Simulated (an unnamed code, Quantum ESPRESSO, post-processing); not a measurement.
# Charging H-SiC-F chair, 1 layer, part 3 of 4

How does the Fermi level of H-SiC-F chair, 1 layer move as charge is added against a counter-electrode?

Quantum ESPRESSO 7.5; plane-wave DFT, PBE, GBRV ultrasoft pseudopotentials; geometry by the unnamed code with PAW datasets.

So far: The structure; Relaxation with the unnamed code; SCF with pw.x: charge -0.0247 e a cell; Ground state: charge -0.0124 e.

### 5. Ground state

q2.in

```
&control
  prefix = 'q2'
  outdir = './out'
  pseudo_dir = './pseudo'
  calculation = 'scf'
  tprnfor = .true.
/
&system
  ibrav = 0
  nat = 4
  ntyp = 4
  ecutwfc = 40
  ecutrho = 200
  occupations = 'smearing'
  smearing = 'fd'
  degauss = 0.004
  assume_isolated = 'esm'
  esm_bc = 'bc3'
  tot_charge = 0.0
/
&electrons
  conv_thr = 1e-08
  mixing_beta = 0.4
  electron_maxstep = 120
  mixing_mode = 'local-TF'
  startingpot = 'file'
/
ATOMIC_SPECIES
  F   18.9984  f_pbe_v1.4.uspp.F.UPF
  C   12.0110  c_pbe_v1.2.uspp.F.UPF
  Si  28.0850  si_pbe_v1.uspp.F.UPF
  H   1.0080  h_pbe_v1.4.uspp.F.UPF
CELL_PARAMETERS angstrom
  3.15856286380344 0.00000000000000 0.00000000000000
  -1.57928143190172 2.73539567950391 -0.00000000000000
  0.00000000000000 0.00000000000000 19.37333333330000
ATOMIC_POSITIONS crystal
  F   0.666666666667 0.333333333333 0.012541115327
  C   0.666666666667 0.333333333333 0.086241486194
  Si  0.333333333333 0.666666666667 0.116551966850
  H   0.333333333333 0.666666666667 0.193928258383
K_POINTS automatic
  24 24 1 0 0 0
```

On the command line:

```console
cp -r out/q1.save out/q2.save
OMP_NUM_THREADS=1 mpirun -n 2 pw.x -nk 2 -in q2.in > q2.out
```

What it wrote:

```text
[banner, memory and clock lines left out]
Program PWSCF v.7.5 starts
[...]
Message from routine setup:
[...]
number of electrons       =        16.00
     number of Kohn-Sham states=           12
     kinetic-energy cutoff     =      40.0000  Ry
     charge density cutoff     =     200.0000  Ry
[...]
number of k points=    61  Fermi-Dirac smearing, width (Ry)=  0.0040
[...]
Dense  grid:    54147 G-vectors     FFT dimensions: (  27,  27, 180)
[...]
The initial density is read from file :
[...]
negative rho (up, down):  5.407E-04 0.000E+00
     Starting wfcs are   13 randomized atomic wfcs
[...]
negative rho (up, down):  4.867E-04 0.000E+00
[...]
estimated scf accuracy    <       0.00310332 Ry
[...]
negative rho (up, down):  4.821E-04 0.000E+00
[...]
estimated scf accuracy    <       0.00187042 Ry
[...]
negative rho (up, down):  6.564E-04 0.000E+00
[...]
estimated scf accuracy    <       0.00033754 Ry
[...]
negative rho (up, down):  5.942E-04 0.000E+00
[...]
estimated scf accuracy    <       0.00005996 Ry
[...]
negative rho (up, down):  4.786E-04 0.000E+00
[...]
estimated scf accuracy    <       0.00003968 Ry
[...]
negative rho (up, down):  4.414E-04 0.000E+00
[...]
estimated scf accuracy    <       0.00001751 Ry
[...]
negative rho (up, down):  4.119E-04 0.000E+00
[...]
estimated scf accuracy    <       0.00000366 Ry
[...]
negative rho (up, down):  4.344E-04 0.000E+00
[...]
estimated scf accuracy    <       0.00000291 Ry
[...]
negative rho (up, down):  4.635E-04 0.000E+00
[...]
estimated scf accuracy    <       0.00000064 Ry
[...]
negative rho (up, down):  5.102E-04 0.000E+00
[...]
estimated scf accuracy    <       0.00000049 Ry
[...]
negative rho (up, down):  5.408E-04 0.000E+00
[...]
estimated scf accuracy    <       0.00000019 Ry
[...]
negative rho (up, down):  5.706E-04 0.000E+00
[...]
estimated scf accuracy    <       0.00000011 Ry
[...]
negative rho (up, down):  5.881E-04 0.000E+00
[...]
estimated scf accuracy    <       0.00000001 Ry
[...]
negative rho (up, down):  5.858E-04 0.000E+00
[...]
estimated scf accuracy    <       0.00000001 Ry
[...]
negative rho (up, down):  5.991E-04 0.000E+00
[...]
the Fermi energy is    -3.9755 ev
!    total energy              =     -70.82226101 Ry
     estimated scf accuracy    <          6.1E-09 Ry
     smearing contrib. (-TS)   =      -0.00000000 Ry
     internal energy E=F+TS    =     -70.82226101 Ry
[...]
one-electron contribution =   -3066.99524358 Ry
     hartree contribution      =    1536.36093419 Ry
     xc contribution           =     -17.95243265 Ry
     ewald contribution        =    1477.76448104 Ry
     convergence has been achieved in  15 iterations
     negative rho (up, down):  5.991E-04 0.000E+00
[...]
Total force =     0.010369     Total SCF correction =     0.000045
[...]
```

Hardware: 2 MPI ranks of Arm Neoverse V2, shared host.

Numbers from this step:

- Fermi energy: -3.975 eV
- vacuum line at the lower end of the cell, over the Fermi level: 6.402 eV
- slope of the potential above: 8.07e-5 eV/Å
- vacuum line at the upper end of the cell, over the Fermi level: 3.976 eV

The run needed 15 iterations to bring the estimated error under 1e-08 Ry.

The electrode's potential over the Fermi level goes from 1.047 to 3.976 eV, the far face's from 4.966 to 6.402 eV. The neutral sheet has a gap, in which the smearing places the Fermi level.

### 6. Self-consistent run: charge 0.0124 e

q3.in is the input of step 5 with these lines changed:

```diff
@@ -1,3 +1,3 @@
 &control
-  prefix = 'q2'
+  prefix = 'q3'
   outdir = './out'
@@ -18,3 +18,3 @@
   esm_bc = 'bc3'
-  tot_charge = 0.0
+  tot_charge = 0.0124
 /
```

On the command line:

```console
cp -r out/q2.save out/q3.save
OMP_NUM_THREADS=1 mpirun -n 2 pw.x -nk 2 -in q3.in > q3.out
```

What it wrote:

```text
[banner, memory and clock lines left out]
Program PWSCF v.7.5 starts
[...]
Message from routine setup:
[...]
number of electrons       =        15.99
     number of Kohn-Sham states=           12
     kinetic-energy cutoff     =      40.0000  Ry
     charge density cutoff     =     200.0000  Ry
[...]
number of k points=    61  Fermi-Dirac smearing, width (Ry)=  0.0040
[...]
Dense  grid:    54147 G-vectors     FFT dimensions: (  27,  27, 180)
[...]
The initial density is read from file :
[...]
negative rho (up, down):  5.987E-04 0.000E+00
     Starting wfcs are   13 randomized atomic wfcs
[...]
negative rho (up, down):  5.389E-04 0.000E+00
[...]
estimated scf accuracy    <       0.00282495 Ry
[...]
negative rho (up, down):  5.235E-04 0.000E+00
[...]
estimated scf accuracy    <       0.00170688 Ry
[...]
negative rho (up, down):  6.183E-04 0.000E+00
[...]
estimated scf accuracy    <       0.00029687 Ry
[...]
negative rho (up, down):  5.758E-04 0.000E+00
[...]
estimated scf accuracy    <       0.00004915 Ry
[...]
negative rho (up, down):  5.080E-04 0.000E+00
[...]
estimated scf accuracy    <       0.00002916 Ry
[...]
negative rho (up, down):  4.787E-04 0.000E+00
[...]
estimated scf accuracy    <       0.00000890 Ry
[...]
negative rho (up, down):  4.567E-04 0.000E+00
[...]
estimated scf accuracy    <       0.00000230 Ry
[...]
negative rho (up, down):  4.772E-04 0.000E+00
[...]
estimated scf accuracy    <       0.00000151 Ry
[...]
negative rho (up, down):  5.038E-04 0.000E+00
[...]
estimated scf accuracy    <       0.00000034 Ry
[...]
negative rho (up, down):  5.390E-04 0.000E+00
[...]
estimated scf accuracy    <       0.00000030 Ry
[...]
negative rho (up, down):  5.600E-04 0.000E+00
[...]
estimated scf accuracy    <       0.00000011 Ry
[...]
negative rho (up, down):  5.930E-04 0.000E+00
[...]
estimated scf accuracy    <       0.00000006 Ry
[...]
negative rho (up, down):  5.967E-04 0.000E+00
[...]
estimated scf accuracy    <       0.00000001 Ry
[...]
negative rho (up, down):  6.063E-04 0.000E+00
[...]
the Fermi energy is    -6.7218 ev
!    total energy              =     -70.81689355 Ry
     estimated scf accuracy    <          4.2E-09 Ry
     smearing contrib. (-TS)   =      -0.00014399 Ry
     internal energy E=F+TS    =     -70.81674956 Ry
[...]
one-electron contribution =   -3065.19442442 Ry
     hartree contribution      =    1534.55764110 Ry
     xc contribution           =     -17.94444728 Ry
     ewald contribution        =    1477.76448104 Ry
     convergence has been achieved in  14 iterations
     negative rho (up, down):  6.063E-04 0.000E+00
[...]
Total force =     0.009200     Total SCF correction =     0.000253
[...]
```

Hardware: 2 MPI ranks.

Numbers from this step:

| Quantity | Value |
| --- | --- |
| Fermi energy | -6.722 eV |
| vacuum line at the lower end of the cell, over the Fermi level | 7.600 eV |
| slope of the potential above | 0.2598 eV/Å |
| vacuum line at the upper end of the cell, over the Fermi level | 6.722 eV |

The electrode's potential over the Fermi level goes from 3.976 to 6.722 eV, the far face's from 6.402 to 7.600 eV. The neutral sheet has a gap, in which the smearing places the Fermi level.

### 7. SCF with pw.x: charge 0.0247 e

q4.in is the input of step 6 with these lines changed:

```diff
@@ -1,3 +1,3 @@
 &control
-  prefix = 'q3'
+  prefix = 'q4'
   outdir = './out'
@@ -18,3 +18,3 @@
   esm_bc = 'bc3'
-  tot_charge = 0.0124
+  tot_charge = 0.0247
 /
```

On the command line:

```console
cp -r out/q3.save out/q4.save
OMP_NUM_THREADS=1 mpirun -n 2 pw.x -nk 2 -in q4.in > q4.out
```

What it wrote:

```text
[banner, memory and clock lines left out]
Program PWSCF v.7.5 starts
[...]
Message from routine setup:
[...]
number of electrons       =        15.98
     number of Kohn-Sham states=           12
     kinetic-energy cutoff     =      40.0000  Ry
     charge density cutoff     =     200.0000  Ry
[...]
number of k points=    61  Fermi-Dirac smearing, width (Ry)=  0.0040
[...]
Dense  grid:    54147 G-vectors     FFT dimensions: (  27,  27, 180)
[...]
The initial density is read from file :
[...]
negative rho (up, down):  6.058E-04 0.000E+00
     Starting wfcs are   13 randomized atomic wfcs
[...]
negative rho (up, down):  5.467E-04 0.000E+00
[...]
estimated scf accuracy    <       0.00275693 Ry
[...]
negative rho (up, down):  5.376E-04 0.000E+00
[...]
estimated scf accuracy    <       0.00166639 Ry
[...]
negative rho (up, down):  6.613E-04 0.000E+00
[...]
estimated scf accuracy    <       0.00030170 Ry
[...]
negative rho (up, down):  6.076E-04 0.000E+00
[...]
estimated scf accuracy    <       0.00006245 Ry
[...]
negative rho (up, down):  5.259E-04 0.000E+00
[...]
estimated scf accuracy    <       0.00002945 Ry
[...]
negative rho (up, down):  4.921E-04 0.000E+00
[...]
estimated scf accuracy    <       0.00000663 Ry
[...]
negative rho (up, down):  4.732E-04 0.000E+00
[...]
estimated scf accuracy    <       0.00000231 Ry
[...]
negative rho (up, down):  4.868E-04 0.000E+00
[...]
estimated scf accuracy    <       0.00000080 Ry
[...]
negative rho (up, down):  5.098E-04 0.000E+00
[...]
estimated scf accuracy    <       0.00000051 Ry
[...]
negative rho (up, down):  5.448E-04 0.000E+00
[...]
estimated scf accuracy    <       0.00000022 Ry
[...]
negative rho (up, down):  5.644E-04 0.000E+00
[...]
estimated scf accuracy    <       0.00000016 Ry
[...]
negative rho (up, down):  6.021E-04 0.000E+00
[...]
estimated scf accuracy    <       0.00000006 Ry
[...]
negative rho (up, down):  6.007E-04 0.000E+00
[...]
estimated scf accuracy    <       0.00000002 Ry
[...]
negative rho (up, down):  6.007E-04 0.000E+00
[...]
estimated scf accuracy    <       0.00000001 Ry
[...]
negative rho (up, down):  6.126E-04 0.000E+00
[...]
the Fermi energy is    -8.3091 ev
!    total energy              =     -70.81009755 Ry
     estimated scf accuracy    <          9.9E-09 Ry
     smearing contrib. (-TS)   =      -0.00022135 Ry
     internal energy E=F+TS    =     -70.80987620 Ry
[...]
one-electron contribution =   -3063.40088236 Ry
     hartree contribution      =    1532.76298831 Ry
     xc contribution           =     -17.93646319 Ry
     ewald contribution        =    1477.76448104 Ry
     convergence has been achieved in  15 iterations
     negative rho (up, down):  6.126E-04 0.000E+00
[...]
Total force =     0.011169     Total SCF correction =     0.000295
[...]
```

This step gave:

```
Fermi energy                                                   : -8.309 eV
vacuum line at the lower end of the cell, over the Fermi level : 7.646 eV
slope of the potential above                                   : 0.5173 eV/Å
vacuum line at the upper end of the cell, over the Fermi level : 8.309 eV
```

The electrode's potential over the Fermi level goes from 6.722 to 8.309 eV, the far face's from 7.600 to 7.646 eV.

### 8. Self-consistent run: charge 0.0495 e

q5.in is the input of step 7 with these lines changed:

```diff
@@ -1,3 +1,3 @@
 &control
-  prefix = 'q4'
+  prefix = 'q5'
   outdir = './out'
@@ -18,3 +18,3 @@
   esm_bc = 'bc3'
-  tot_charge = 0.0247
+  tot_charge = 0.0495
 /
```

On the command line:

```console
cp -r out/q4.save out/q5.save
OMP_NUM_THREADS=1 mpirun -n 2 pw.x -nk 2 -in q5.in > q5.out
```

What it wrote:

```text
[banner, memory and clock lines left out]
Program PWSCF v.7.5 starts
[...]
Message from routine setup:
[...]
number of electrons       =        15.95
     number of Kohn-Sham states=           12
     kinetic-energy cutoff     =      40.0000  Ry
     charge density cutoff     =     200.0000  Ry
[...]
number of k points=    61  Fermi-Dirac smearing, width (Ry)=  0.0040
[...]
Dense  grid:    54147 G-vectors     FFT dimensions: (  27,  27, 180)
[...]
The initial density is read from file :
[...]
negative rho (up, down):  6.116E-04 0.000E+00
     Starting wfcs are   13 randomized atomic wfcs
[...]
negative rho (up, down):  5.192E-04 0.000E+00
[...]
estimated scf accuracy    <       0.01064307 Ry
[...]
negative rho (up, down):  7.405E-04 0.000E+00
[...]
estimated scf accuracy    <       0.00658442 Ry
[...]
negative rho (up, down):  1.139E-03 0.000E+00
[...]
estimated scf accuracy    <       0.00119701 Ry
[...]
negative rho (up, down):  1.045E-03 0.000E+00
[...]
estimated scf accuracy    <       0.00021759 Ry
[...]
negative rho (up, down):  8.099E-04 0.000E+00
[...]
estimated scf accuracy    <       0.00013431 Ry
[...]
negative rho (up, down):  7.084E-04 0.000E+00
[...]
estimated scf accuracy    <       0.00005579 Ry
[...]
negative rho (up, down):  5.880E-04 0.000E+00
[...]
estimated scf accuracy    <       0.00002006 Ry
[...]
negative rho (up, down):  4.010E-04 0.000E+00
[...]
estimated scf accuracy    <       0.00001917 Ry
[...]
negative rho (up, down):  4.088E-04 0.000E+00
[...]
estimated scf accuracy    <       0.00000303 Ry
[...]
negative rho (up, down):  4.489E-04 0.000E+00
[...]
estimated scf accuracy    <       0.00000158 Ry
[...]
negative rho (up, down):  4.924E-04 0.000E+00
[...]
estimated scf accuracy    <       0.00000075 Ry
[...]
negative rho (up, down):  5.707E-04 0.000E+00
[...]
estimated scf accuracy    <       0.00000039 Ry
[...]
negative rho (up, down):  5.894E-04 0.000E+00
[...]
estimated scf accuracy    <       0.00000040 Ry
[...]
negative rho (up, down):  5.962E-04 0.000E+00
[...]
estimated scf accuracy    <       0.00000001 Ry
[...]
negative rho (up, down):  5.996E-04 0.000E+00
[...]
estimated scf accuracy    <       0.00000003 Ry
[...]
negative rho (up, down):  6.088E-04 0.000E+00
[...]
estimated scf accuracy    <       0.00000005 Ry
[...]
negative rho (up, down):  6.240E-04 0.000E+00
[...]
the Fermi energy is   -11.4902 ev
!    total energy              =     -70.79205202 Ry
     estimated scf accuracy    <          7.0E-09 Ry
     smearing contrib. (-TS)   =      -0.00031561 Ry
     internal energy E=F+TS    =     -70.79173642 Ry
[...]
one-electron contribution =   -3059.76355827 Ry
     hartree contribution      =    1529.12746768 Ry
     xc contribution           =     -17.92012686 Ry
     ewald contribution        =    1477.76448104 Ry
     convergence has been achieved in  17 iterations
     negative rho (up, down):  6.240E-04 0.000E+00
[...]
Total force =     0.019560     Total SCF correction =     0.000349
[...]
```

This step gave:

```
Fermi energy                                                   : -11.49 eV
vacuum line at the lower end of the cell, over the Fermi level : 7.699 eV
slope of the potential above                                   : 1.037 eV/Å
vacuum line at the upper end of the cell, over the Fermi level : 11.49 eV
```

The electrode's potential over the Fermi level goes from 8.309 to 11.490 eV, the far face's from 7.646 to 7.699 eV.

Gauss's law asks for a slope of 180.95 q/A = 1.037 eV/Å in the gap; the run gives 1.037.

Each curve counts from the Fermi level of its own run.

The runs together. Potential energy against z:

```csv
z (Å),potential at -0.0124 e (eV),potential at 0 e (eV),potential at 0.0124 e (eV),potential at 0.0247 e (eV),potential at 0.0495 e (eV)
-8,4.97,6.40,7.60,7.65,7.70
-6,4.97,6.40,7.60,7.65,7.70
-4,4.97,6.40,7.60,7.65,7.70
-2,4.96,6.40,7.60,7.64,7.70
0,-1.93,-0.491,0.706,0.750,0.799
2,-17.4,-16.0,-14.8,-14.7,-14.7
4,0.325,1.89,3.23,3.42,3.78
6,1.99,3.97,5.76,6.40,7.66
8,1.48,3.98,6.28,7.44,9.75
```

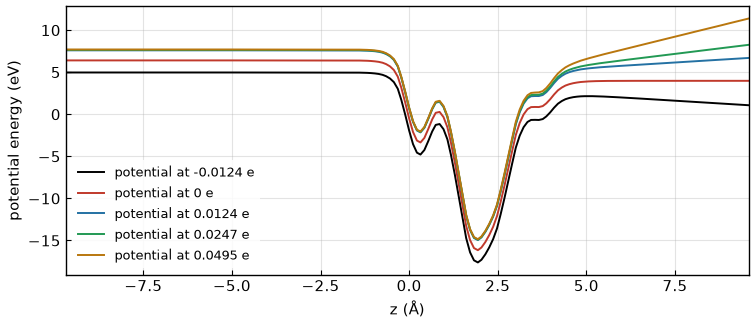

Potential energy, plotted against z.

### 9. Potential against charge, and the capacitance

Table of electrode's potential less the Fermi level by charge of the slab:

```csv
charge of the slab (1e13 e/cm²),electrode's potential less the Fermi level (eV)
-1.44,1.05
0.00,3.98
1.44,6.72
2.86,8.31
5.73,11.5
```

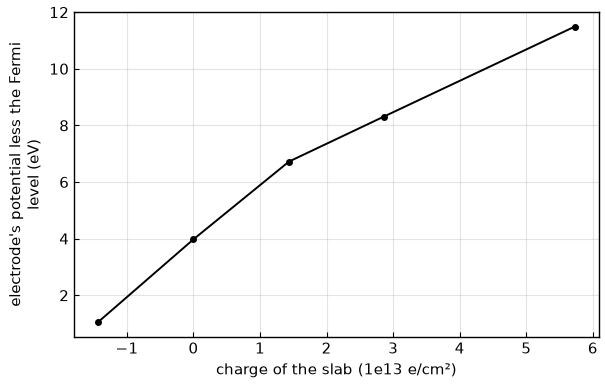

Electrode's potential less the Fermi level, plotted against charge of the slab.

Slopes between neighbouring charges; a slope that includes zero charge spans the gap. Table of differential capacitance by charge of the slab:

```csv
charge of the slab (1e13 e/cm²),differential capacitance (μF/cm²)
-0.72,0.785
0.72,0.837
2.15,1.44
4.29,1.45
```

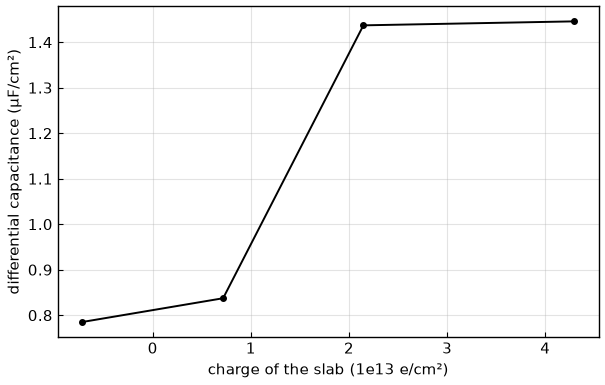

Differential capacitance, plotted against charge of the slab.

(Continued in part 4 of 4.)

[Logs are printed without paths, hosts, clocks, repeated set-up lines and the standing remarks that a program may print on its own settings, such as how far it seeks lower states.]

[Hosts, paths, dates, database ids (printed as entryN), source tags and the programs' standing remarks are cut or masked in the printed files.]

[Maps of the electrostatic potential energy from the unnamed code leave out the sawtooth potential of an applied field or a dipole correction, so their vacuum need not be flat; planar profiles and work functions include it.]
